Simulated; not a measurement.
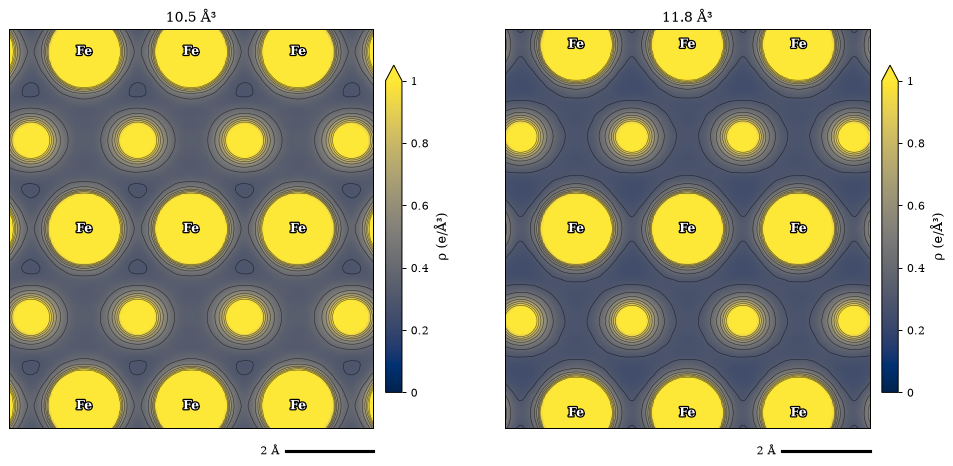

Fe. The valence charge density (pseudo) of cells scaled evenly to different volumes (given per atom above each panel), on the (100) plane of each (indices in the axes of the cell below), at one length scale and on one colour scale.

A generated structure, not necessarily the stable one; spin-polarised.

The calculation used an electronic-structure code, DFT, RPBE, plane waves (420 eV) with PAW, scalar-relativistic.

Core electrons are frozen (PAW), and the valence fields are smoothed inside the atomic spheres.

The largest cell:

```
Fe
1.0
     2.54442    0.00000    0.00000
    -1.27221    2.20353    0.00000
     0.00000    0.00000    8.42763
Fe
4
Direct
  0.00000 0.00000 0.00000
  0.00000 0.00000 0.50000
  0.33333 0.66667 0.25000
  0.66667 0.33333 0.75000
```

| volume (Å³/atom) | Fe–Fe contact in the plane (Å) | ρ at its midpoint (e/Å³) | pressure (GPa) | largest moment (μB) | 
| --- | --- | --- | --- | --- |
| 10.50 | 2.446 | 0.391 | 5.9 | 1.34 | 
| 10.94 | 2.480 | ? | ? | ? | 
| 11.81 | 2.544 | 0.324 | −7.2 | 2.14 | 

**What values belong in the row with question marks?**

Over the known rows ln ρ falls by 1.92 per Å of Fe–Fe distance (the line through the two), which gives 0.366 e/Å³ at 2.480 Å; the calculation gives 0.368 e/Å³. For the pressure, a straight line in volume between the neighbouring rows gives 1.5 GPa; the calculation gives −0.1, lower because pressure rises ever faster on compression. For the largest moment, a straight line in volume between the neighbouring rows gives 1.61 μB; the calculation gives 1.66.

Run times: 3 timed runs behind this (RPBE equation of state; inputs of 4 atoms) took 25 to 28 s of wall time each, on 2 threads of Arm Neoverse V1. The hosts were shared with other jobs. The program was a development build.
